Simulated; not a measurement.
# The perfect armchair BP nanoribbon (N = 9, H edges)

Wanted: the relaxed geometry and the bands of the armchair BP nanoribbon (N = 9, H edges).

Calculated with an electronic-structure code; DFT PBE, plane waves, PAW; relaxation of a wire's period, in the first sound run; inputs show where later runs differ.

### Step 1. Set-up

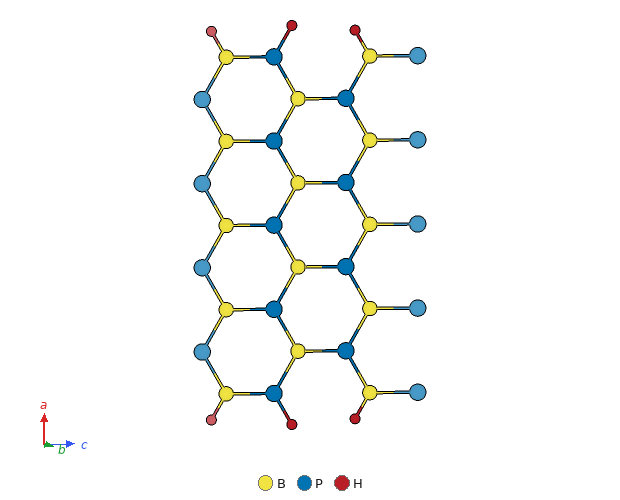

Start, viewed from the side, with the c axis across the page; boron yellow, phosphorus blue, hydrogen red. Some periodic images of atoms are drawn too.

The cell holds 22 atoms: 9 B, 9 P and 4 H. Its edges and angles: a = 22.277 Å, b = 7.000 Å, c = 5.580 Å, α = 90.0°, β = 90.0°, γ = 90.0°. Vacuum lies along a and b. The structure's axis is c.

### Step 2. Relaxing the period

Band widths follow the bond lengths, so the wire is relaxed first. The atoms and the third cell vector are free; the box across stays fixed as vacuum. A Fermi-Dirac smearing is set since the result may be a metal. The pressure printed is a third of the stress's trace over the whole box, vacuum included; only the stress along the axis is relaxed.

Input file input.yaml:

```yaml
crystal:
  lattice:
    - [22.277, 0.0, 0.0]
    - [0.0, 7.0, 0.0]
    - [0.0, 0.0, 5.58]
  atoms:
    - { symbol: B, position: [0.210760653, 0.5, 0.0] }
    - { symbol: B, position: [0.355376826, 0.5, 0.0] }
    - { symbol: B, position: [0.499993, 0.5, 0.0] }
    - { symbol: B, position: [0.644609174, 0.5, 0.0] }
    - { symbol: B, position: [0.789225347, 0.5, 0.0] }
    - { symbol: P, position: [0.210760653, 0.5, 0.333333333] }
    - { symbol: P, position: [0.355376826, 0.5, 0.333333333] }
    - { symbol: P, position: [0.499993, 0.5, 0.333333333] }
    - { symbol: P, position: [0.644609174, 0.5, 0.333333333] }
    - { symbol: P, position: [0.789225347, 0.5, 0.333333333] }
    - { symbol: H, position: [0.157112717, 0.5, 0.456989247] }
    - { symbol: H, position: [0.842873283, 0.5, 0.456989247] }
    - { symbol: B, position: [0.283068739, 0.5, 0.5] }
    - { symbol: B, position: [0.427684913, 0.5, 0.5] }
    - { symbol: B, position: [0.572301087, 0.5, 0.5] }
    - { symbol: B, position: [0.716917261, 0.5, 0.5] }
    - { symbol: P, position: [0.283068739, 0.5, 0.833333333] }
    - { symbol: P, position: [0.427684913, 0.5, 0.833333333] }
    - { symbol: P, position: [0.572301087, 0.5, 0.833333333] }
    - { symbol: P, position: [0.716917261, 0.5, 0.833333333] }
    - { symbol: H, position: [0.16605404, 0.5, 0.896953405] }
    - { symbol: H, position: [0.83393196, 0.5, 0.896953405] }
kpoints:
  mp_grid: { grid: [1, 1, 15] }
scf:
  occupations: { method: fermi_dirac, width: 0.05 }
hamiltonian:
  xc: pbe
relax:
  cell: { fix: [a, b, alpha, beta, gamma] }
  max_steps: 45
  f_tol: 0.03
```

Run with:

```
$ dft run input.yaml --threads 4 --pin off --max-ram 16384MiB --backend cpu --events-out ev --progress --plain --runs-dir out
```

Numbers of over 12 decimals in the logs are rounded to 6 here.

Output:

```text
Engine: dft, aarch64-unknown-linux-gnu
Pseudopotentials: kind: paw
Pseudopotential: B, paw, valence charge 3, recommended cutoff 420 eV (normal), B.paw
Pseudopotential: P, paw, valence charge 5, recommended cutoff 420 eV (normal), P.paw
Pseudopotential: H, paw, valence charge 1, recommended cutoff 420 eV (normal), H.paw
Functional definition: PBE
  parameter kappa = 0.804
  parameter beta = 0.066725
  exchange = pbe_x(kappa = kappa, mu = beta*pi^2/3)
  correlation = pbe_c(beta = beta)
Crystal: 22 atoms, lattice volume = 870.140 Å³
Basis set: ecut = 420 eV, 16971 PW (Γ), exchange–correlation on 300×96×80 points (8 copies of the dense FFT grid, shifted against one another)
Bands: 60, of which v1, the nominal top of the filled ones, is band 38 counted from 1 (37 counted from 0)
Symmetry: 4 space group operations
Space group: Pmm2 (ITA 25), of the structure as read, at distance tolerance 9.5e-5 Å
k-points: 8 of 15 (time reversal used)
Non-local potential: B, projectors of the file, l = 0: 2, l = 1: 2, l = 2: 1
Non-local potential: P, projectors of the file, l = 0: 2, l = 1: 2, l = 2: 2
Non-local potential: H, projectors of the file, l = 0: 2, l = 1: 1
PAW form: soft (Blöchl's): semilocal exchange-correlation on the pseudo side does not see the compensation charge
PAW one-centre angular grid: B, 110 points (default); XC on 64 Gauss nodes
PAW one-centre angular grid: P, 110 points (default); XC on 64 Gauss nodes
PAW one-centre angular grid: H, 110 points (default); XC on 64 Gauss nodes
Initial density: superposition of atomic densities (neutral atoms: chi_scale 0, normalization atom), corrected by the library's trained network
Initial wavefunctions: pseudopotential atomic-orbital guess
Functional: x = pbe(κ = 0.804, μ = 0.219515), c = pbe(β = 0.066725)
SCF iter   1: F=—  HF=-8267.511681 eV  |F-HF|=—  |Δ(HF+E_count)|=         —  Δρ=1.62e-3  dr2=5.55e-2  ethr=1.77e-3  ⟨swp⟩=11.0  Hψ=3181  notcnv=0  defer=50
preconditioner: auto → Resta (q_TF=auto, 1.817 Å⁻¹)  ε∞=2.3  [insulator: Δε(μ)=1.070 eV  Ē_g=9.740 eV  σ=0.050 eV  W_gap=1.00  n_scr=90 (ndim 8)  ℏωp=11.0 eV  f_vac=0.533  D(μ)=0.00/eV (n_scr^D=0)  ε∞_Penn≈2.3  vacuum switching on, ρ_ref=6.9e-3 e/Å³]
SCF iter   2: F=—  HF=-8267.525233 eV  |F-HF|=—  |Δ(HF+E_count)|=   1.36e-2  Δρ=7.46e-4  dr2=1.50e-2  ethr=7.30e-5  ⟨swp⟩=3.0  Hψ=818  notcnv=0  defer=99
SCF iter   3: F=—  HF=-8267.529084 eV  |F-HF|=—  |Δ(HF+E_count)|=   3.85e-3  Δρ=4.44e-4  dr2=9.91e-3  ethr=1.97e-5  ⟨swp⟩=2.4  Hψ=596  notcnv=0  defer=99
SCF iter   4: F=—  HF=-8267.529869 eV  |F-HF|=—  |Δ(HF+E_count)|=   7.85e-4  Δρ=1.63e-4  dr2=1.08e-3  ethr=1.30e-5  ⟨swp⟩=3.0  Hψ=571  notcnv=0  defer=99
SCF iter   5: F=—  HF=-8267.530073 eV  |F-HF|=—  |Δ(HF+E_count)|=   2.04e-4  Δρ=7.06e-5  dr2=7.16e-5  ethr=1.42e-6  ⟨swp⟩=3.0  Hψ=654  notcnv=0  defer=99
SCF iter   6: F=—  HF=-8267.529987 eV  |F-HF|=—  |Δ(HF+E_count)|=   8.55e-5  Δρ=2.93e-5  dr2=1.11e-5  ethr=9.42e-8  ⟨swp⟩=2.9  Hψ=819  notcnv=0  defer=100
SCF iter   7: F=—  HF=-8267.530036 eV  |F-HF|=—  |Δ(HF+E_count)|=   4.86e-5  Δρ=7.65e-6  dr2=7.77e-7  ethr=1.46e-8  ⟨swp⟩=2.1  Hψ=650  notcnv=0  defer=100
SCF iter   8: F=-8267.530038 eV  HF=-8267.530038 eV  |F-HF|=1.69e-7  |Δ(HF+E_count)|=   2.00e-6  Δρ=2.83e-6  dr2=6.82e-8  ethr=1.32e-10  ⟨swp⟩=4.0  Hψ=2000  notcnv=0
SCF 1 converged in 8 iterations: F = -8267.530038 eV  dr2 = 6.82e-8
  greatest PAW one-centre occupation: 0.775 electrons in one spin orbital (limit 2), on the P atom at site 18 (counted from 0), in its partial waves of l = 0
relax step   1: F+E_penalty+E_count = -8267.53003807 eV  Δ(F+E_penalty+E_count) = +0.000e0 eV  max|allowed force component| = 1.362e0 eV/Å  Δτ_max = 0.0000 Å  P = -0.059 GPa  Ω = 870.140 Å³  fix = [a, b, alpha, beta, gamma]  reactions: a -0.104, b +0.345 GPa  (8 SCF iters, dr2 threshold 1.00e-7 eV, accepted)
Crystal: 22 atoms, lattice volume = 871.447 Å³
Basis set: ecut = 420 eV, 16987 PW (Γ), exchange–correlation on 300×96×80 points (8 copies of the dense FFT grid, shifted against one another)
Initial density: handed on by an earlier stage of this run
Initial wavefunctions: those handed on with the density
iter 1 solved again at ethr=8.44e-5 eV; its pass at ethr=3.10e-3 eV (dr2=6.41e-2 eV) is discarded
SCF iter   1: F=—  HF=-8267.704872 eV  |F-HF|=—  |Δ(HF+E_count)|=         —  Δρ=3.73e-3  dr2=6.46e-2  ethr=8.44e-5  ⟨swp⟩=6.0  Hψ=2582  notcnv=0
preconditioner: auto → Resta (q_TF=auto, 1.817 Å⁻¹)  ε∞=2.3  [insulator: Δε(μ)=1.059 eV  Ē_g=9.754 eV  σ=0.050 eV  W_gap=1.00  n_scr=86 (ndim 8)  ℏωp=11.0 eV  f_vac=0.532  D(μ)=0.00/eV (n_scr^D=0)  ε∞_Penn≈2.3  vacuum switching on, ρ_ref=6.9e-3 e/Å³]
SCF iter   2: F=—  HF=-8267.694347 eV  |F-HF|=—  |Δ(HF+E_count)|=   1.05e-2  Δρ=1.78e-3  dr2=1.40e-2  ethr=8.44e-5  ⟨swp⟩=2.0  Hψ=611  notcnv=0
SCF iter   3: F=—  HF=-8267.692900 eV  |F-HF|=—  |Δ(HF+E_count)|=   1.45e-3  Δρ=3.12e-4  dr2=1.82e-3  ethr=1.85e-5  ⟨swp⟩=2.8  Hψ=786  notcnv=0
SCF iter   4: F=—  HF=-8267.692424 eV  |F-HF|=—  |Δ(HF+E_count)|=   4.76e-4  Δρ=8.16e-5  dr2=5.23e-5  ethr=2.39e-6  ⟨swp⟩=2.5  Hψ=758  notcnv=0
SCF iter   5: F=—  HF=-8267.692434 eV  |F-HF|=—  |Δ(HF+E_count)|=   1.01e-5  Δρ=2.40e-5  dr2=1.14e-5  ethr=6.89e-8  ⟨swp⟩=2.2  Hψ=718  notcnv=0
SCF iter   6: F=—  HF=-8267.692434 eV  |F-HF|=—  |Δ(HF+E_count)|=   4.81e-7  Δρ=8.34e-6  dr2=2.29e-6  ethr=1.50e-8  ⟨swp⟩=2.0  Hψ=692  notcnv=0
SCF iter   7: F=-8267.692433 eV  HF=-8267.692434 eV  |F-HF|=4.01e-7  |Δ(HF+E_count)|=   1.59e-7  Δρ=3.78e-6  dr2=5.47e-7  ethr=2.89e-9  ⟨swp⟩=5.0  Hψ=1482  notcnv=0
SCF 2 converged in 7 iterations: F = -8267.692433 eV  dr2 = 5.47e-7
  greatest PAW one-centre occupation: 0.775 electrons in one spin orbital (limit 2), on the P atom at site 8 (counted from 0), in its partial waves of l = 0
relax step   2: F+E_penalty+E_count = -8267.69243310 eV  Δ(F+E_penalty+E_count) = -1.624e-1 eV  max|allowed force component| = 5.463e-1 eV/Å  Δτ_max = 0.0790 Å  P = -0.013 GPa  Ω = 871.447 Å³  energy of the carried Pulay correction = -3.204e-4 eV  fix = [a, b, alpha, beta, gamma]  reactions: a -0.017, b +0.341 GPa  (7 SCF iters, dr2 threshold 2.20e-6 eV, accepted)
Crystal: 22 atoms, lattice volume = 870.069 Å³
Basis set: ecut = 420 eV, 16963 PW (Γ), exchange–correlation on 300×96×80 points (8 copies of the dense FFT grid, shifted against one another)
iter 1 solved again at ethr=1.74e-5 eV; its pass at ethr=3.10e-3 eV (dr2=1.32e-2 eV) is discarded
SCF iter   1: F=—  HF=-8267.719804 eV  |F-HF|=—  |Δ(HF+E_count)|=         —  Δρ=1.48e-3  dr2=1.53e-2  ethr=1.74e-5  ⟨swp⟩=4.5  Hψ=2031  notcnv=0
[...]
SCF iter   4: F=—  HF=-8267.715743 eV  |F-HF|=—  |Δ(HF+E_count)|=   1.32e-5  Δρ=3.70e-5  dr2=2.08e-5  ethr=2.37e-7  ⟨swp⟩=2.5  Hψ=746  notcnv=0
SCF iter   5: F=—  HF=-8267.715742 eV  |F-HF|=—  |Δ(HF+E_count)|=   1.78e-7  Δρ=1.40e-5  dr2=9.96e-6  ethr=2.73e-8  ⟨swp⟩=2.2  Hψ=703  notcnv=0
SCF iter   6: F=-8267.715741 eV  HF=-8267.715741 eV  |F-HF|=1.14e-7  |Δ(HF+E_count)|=   1.05e-6  Δρ=6.35e-6  dr2=5.18e-7  ethr=2.89e-9  ⟨swp⟩=4.1  Hψ=1795  notcnv=0
SCF 3 converged in 6 iterations: F = -8267.715741 eV  dr2 = 5.18e-7
  greatest PAW one-centre occupation: 0.776 electrons in one spin orbital (limit 2), on the P atom at site 8 (counted from 0), in its partial waves of l = 0
relax step   3: F+E_penalty+E_count = -8267.71574132 eV  Δ(F+E_penalty+E_count) = -2.331e-2 eV  max|allowed force component| = 3.894e-2 eV/Å  Δτ_max = 0.0245 Å  P = +0.110 GPa  Ω = 870.069 Å³  energy of the carried Pulay correction = +1.737e-5 eV  fix = [a, b, alpha, beta, gamma]  reactions: a -0.012, b +0.339 GPa  (6 SCF iters, dr2 threshold 2.20e-6 eV, accepted)
[...]
relax step   4: F+E_penalty+E_count = -8267.71589049 eV  Δ(F+E_penalty+E_count) = -1.492e-4 eV  max|allowed force component| = 3.592e-3 eV/Å  Δτ_max = 0.0024 Å  P = +0.114 GPa  Ω = 870.163 Å³  energy of the carried Pulay correction = -5.852e-6 eV  fix = [a, b, alpha, beta, gamma]  reactions: a +0.003, b +0.339 GPa  (6 SCF iters, dr2 threshold 9.47e-8 eV, accepted)
Initial wavefunctions: pseudopotential atomic-orbital guess (no wavefunctions were taken with the density)
iter 1 solved again at ethr=6.25e-7 eV; its pass at ethr=3.10e-3 eV (dr2=4.75e-4 eV) is discarded
SCF iter   1: F=—  HF=-8267.716002 eV  |F-HF|=—  |Δ(HF+E_count)|=         —  Δρ=1.76e-6  dr2=2.66e-8  ethr=6.25e-7  ⟨swp⟩=9.0  Hψ=5012  notcnv=0  defer=9
eigensolver tolerance schedule: the retry pair's looser diagonalisation over-reported the residual by 17851.07 of it (diagonalisation noise at an unbounded share of the residual, at the tolerance the schedule requests for it); recorded, not acted on — ethr = c·dr2/N_el stays at c = 1.0e-1
SCF iter   2: F=—  HF=-8267.715890 eV  |F-HF|=—  |Δ(HF+E_count)|=   1.11e-4  Δρ=1.03e-6  dr2=1.26e-8  ethr=3.50e-11  ⟨swp⟩=4.5  Hψ=1414  notcnv=0  defer=7
SCF iter   3: F=—  HF=-8267.715890 eV  |F-HF|=—  |Δ(HF+E_count)|=   1.29e-9  Δρ=6.48e-7  dr2=3.06e-9  ethr=1.65e-11  ⟨swp⟩=2.2  Hψ=533  notcnv=0  defer=7
SCF iter   4: F=—  HF=-8267.715890 eV  |F-HF|=—  |Δ(HF+E_count)|=   1.01e-9  Δρ=2.50e-7  dr2=2.58e-9  ethr=4.03e-12  ⟨swp⟩=2.8  Hψ=765  notcnv=0  defer=7
SCF iter   5: F=—  HF=-8267.715890 eV  |F-HF|=—  |Δ(HF+E_count)|=  9.46e-11  Δρ=8.69e-8  dr2=3.16e-10  ethr=3.39e-12  ⟨swp⟩=2.0  Hψ=519  notcnv=0  defer=7
SCF iter   6: F=-8267.715890 eV  HF=-8267.715890 eV  |F-HF|=2.18e-11  |Δ(HF+E_count)|=  2.91e-11  Δρ=5.40e-8  dr2=2.68e-11  ethr=1.00e-12  ⟨swp⟩=5.0  Hψ=1515  notcnv=0
SCF 5 converged in 6 iterations: F = -8267.715890 eV  dr2 = 2.68e-11
relax step   5: F+E_penalty+E_count = -8267.71589050 eV  Δ(F+E_penalty+E_count) = -3.556e-9 eV  max|allowed force component| = 3.632e-3 eV/Å  Δτ_max = 0.0000 Å  P = +0.114 GPa  Ω = 870.163 Å³  fix = [a, b, alpha, beta, gamma]  reactions: a +0.003, b +0.335 GPa  stress off target by 2.23e-3 GPa on what of the cell is left free  SCF on the basis re-selected at this cell (its energy is not comparable with the rows above)  (6 SCF iters)
basis re-selected at this cell: Δ(F+E_penalty+E_count) = -3.556e-9 eV, ΔP = -0.001 GPa vs the last step (what re-selecting the basis moved, of the pressure what is left beyond the Pulay correction that the steps carried, after the strain that the cell walked since its last selection, with what the two solves' SCF thresholds leave and, on support functions, any second-order correction that the steps lacked; it is no m [...]
SCF converged after 6 iterations
Free energy (F): -8267.715890 eV
Harris-Foulkes:  -8267.715890 eV  (|F-HF|=2.18e-11)
Internal energy: -8267.715886 eV  (E = F + TS)
E sigma→0 (E₀):  -8267.715888 eV
Entropy (-TS):   -0.000005 eV (-0.000 meV/atom)
Fermi energy:    -0.953646 eV
--- Per-component energies (eV) ---
  E_band       = -560.355863
  E_kinetic    = 1118.869547
  E_local      = -9234.062953  (includes V_loc(G=0)·N_el)
  E_nonlocal   = 420.519838
  E_hartree    = 4077.726370
  E_xc         = -871.572266
  E_vxc        = -925.466689  (∫ρ·V_xc dr)
  E_paw        = -5835.065419  (= ΣΔE_a)
  E_vpaw       = -95.663327  (= ΣTr[D̂ρ^β])
  E_aug_tail   = -0.005039  (compensation charges beyond the density's cutoff)
  E_ewald      = 2055.874037
  E_smearing   = -0.000005  (= −TS)
  E_closure    = -0.000000  (closes the sum)
  Σ components = -8267.715890   (vs F -8267.715890, Δ=0.00e0)
--- Forces (eV/Å), atoms counted from 1 ---
  atom   1  B      0.00363205     0.00000000    -0.00121276
  atom   2  B     -0.00298563    -0.00000000     0.00015018
  atom   3  B     -0.00000000     0.00000000    -0.00272778
  atom   4  B      0.00298563    -0.00000000     0.00015018
  atom   5  B     -0.00363205     0.00000000    -0.00121276
  atom   6  P     -0.00327774    -0.00000000     0.00253176
  atom   7  P      0.00058934    -0.00000000     0.00061300
  atom   8  P     -0.00000000     0.00000000    -0.00179193
  atom   9  P     -0.00058934    -0.00000000     0.00061300
  atom  10  P      0.00327774    -0.00000000     0.00253176
  atom  11  H      0.00146002     0.00000000    -0.00033720
  atom  12  H     -0.00146002     0.00000000    -0.00033720
  atom  13  B      0.00008927     0.00000000    -0.00123838
  atom  14  B      0.00033270     0.00000000    -0.00101848
  atom  15  B     -0.00033270     0.00000000    -0.00101848
  atom  16  B     -0.00008927     0.00000000    -0.00123838
  atom  17  P      0.00085936    -0.00000000     0.00126284
  atom  18  P      0.00036362    -0.00000000     0.00124417
  atom  19  P     -0.00036362    -0.00000000     0.00124417
  atom  20  P     -0.00085936    -0.00000000     0.00126284
  atom  21  H     -0.00262136    -0.00000000     0.00026282
  atom  22  H      0.00262136    -0.00000000     0.00026282
  max |Σ_I F_I| component: 3.81e-6 eV/Å
--- Stress (GPa, compression-positive) ---
        0.003307      -0.000000       0.000000
       -0.000000       0.335451      -0.000000
        0.000000      -0.000000       0.002234
  P = ⅓ Tr σ = 0.1137 GPa (1.137 kbar)
--- Relaxed structure (4 steps of the walk, 4 accepted, 1 SCFs on fresh bases) ---
  F+E_penalty+E_count = -8267.71589050 eV   max|allowed force component| = 3.632e-3 eV/Å   (the final SCF, on the basis selected at the relaxed cell)
  cell:  # Å, volume = 870.1635 Å³
    - [22.277, 0, 0]
    - [0, 7.0, 0]
    - [0, 0, 5.580153]
  atoms:
    - { symbol: B, position: [0.211267, 0.5, -0.00046383] }
    - { symbol: B, position: [0.355660, 0.5, 0.0014349] }
    - { symbol: B, position: [0.499993, 0.5, 0.00181235] }
    - { symbol: B, position: [0.644326, 0.5, 0.0014349] }
    - { symbol: B, position: [0.788719, 0.5, -0.00046383] }
    - { symbol: P, position: [0.214519, 0.5, 0.324307] }
    - { symbol: P, position: [0.355900, 0.5, 0.334573] }
    - { symbol: P, position: [0.499993, 0.5, 0.335341] }
    - { symbol: P, position: [0.644086, 0.5, 0.334573] }
    - { symbol: P, position: [0.785467, 0.5, 0.324307] }
    - { symbol: H, position: [0.159967, 0.5, 0.452397] }
    - { symbol: H, position: [0.840019, 0.5, 0.452397] }
    - { symbol: B, position: [0.284055, 0.5, 0.502510] }
    - { symbol: B, position: [0.428018, 0.5, 0.502330] }
    - { symbol: B, position: [0.571968, 0.5, 0.502330] }
    - { symbol: B, position: [0.715931, 0.5, 0.502510] }
    - { symbol: P, position: [0.283462, 0.5, 0.836319] }
    - { symbol: P, position: [0.427964, 0.5, 0.834981] }
    - { symbol: P, position: [0.572022, 0.5, 0.834981] }
    - { symbol: P, position: [0.716524, 0.5, 0.836319] }
    - { symbol: H, position: [0.164168, 0.5, 0.896979] }
    - { symbol: H, position: [0.835818, 0.5, 0.896979] }
```

Wall time 55 s (4 threads of Arm Neoverse V1, shared host); peak memory 1.4 GiB.

Step by step:

| step | energy less that of the first step (eV) | largest force component (eV/Å) | pressure (GPa) | volume (Å³) |
| --- | --- | --- | --- | --- |
| 1 | 0.0000 | 1.3625 | -0.06 | 870.14 |
| 2 | -0.1624 | 0.5463 | -0.01 | 871.45 |
| 3 | -0.1857 | 0.0389 | 0.11 | 870.07 |
| 4 | -0.1859 | 0.0036 | 0.11 | 870.16 |
| 5* | -0.1859 | 0.0036 | 0.11 | 870.16 |

Relaxation steps marked * repeat the geometry before them on a plane-wave basis chosen anew for their cell, so energy and pressure can jump there.

The run keeps the 4 symmetry operations that it works with, so distortions that break them were not tested.

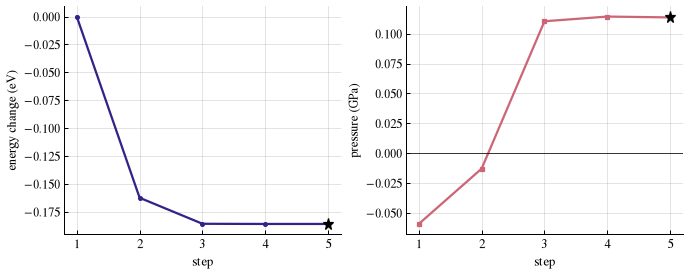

Energy and pressure along the relaxation. Stars mark steps on a basis chosen anew.

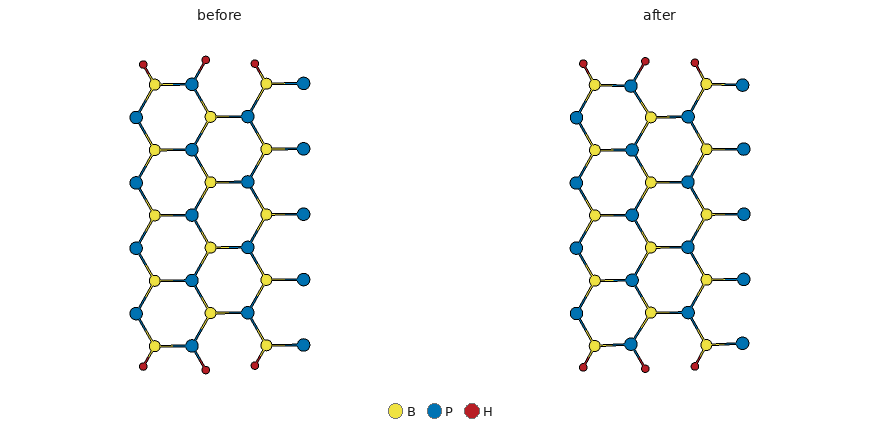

The structure before and after the relaxation, drawn at the same scale.

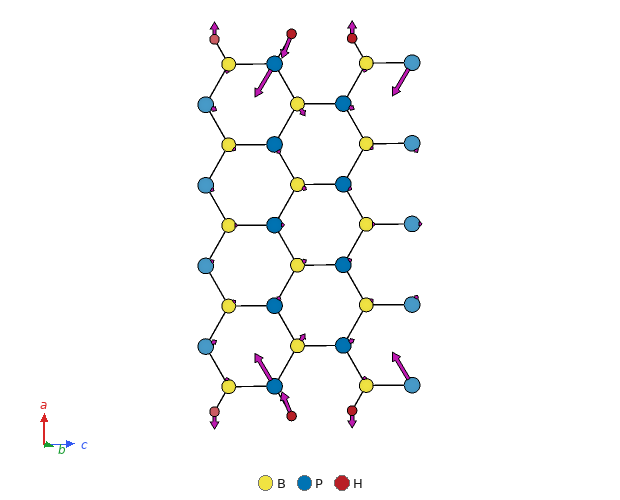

Displacements in the relaxation, exaggerated, measured against the changing cell; the longest in the cell stands for 0.10 Å. Some periodic images of atoms are drawn too.

| cell as run | before | after | change |
| --- | --- | --- | --- |
| c (Å) | 5.580 | 5.580 | +0.0 % |

The atoms that moved most (Å, along periodic axes as changes of fractional coordinates times the final cell, across vacuum about the mean position):

| atom | dx | dy | dz | length |
| --- | --- | --- | --- | --- |
| P6 | 0.084 | 0.000 | -0.050 | 0.098 |
| P10 | -0.084 | 0.000 | -0.050 | 0.098 |
| H12 | -0.064 | 0.000 | -0.026 | 0.069 |
| H11 | 0.064 | 0.000 | -0.026 | 0.069 |
| H21 | -0.042 | 0.000 | 0.000 | 0.042 |
| H22 | 0.042 | 0.000 | 0.000 | 0.042 |
| B13 | 0.022 | 0.000 | 0.014 | 0.026 |
| B16 | -0.022 | 0.000 | 0.014 | 0.026 |

Numbers from this step:

```
cell length along the wire : 5.580 Å
```

The cell's length comes to 5.580 Å with spin left out.

(Part 1 of 3 ends here.)

[Logs are printed without paths, hosts, clocks, repeated set-up lines and the standing remarks that a program may print on its own settings, such as how far it seeks lower states.]

[Hosts, paths, dates, database ids (printed as entryN), source tags and the programs' standing remarks are cut or masked in the printed files.]
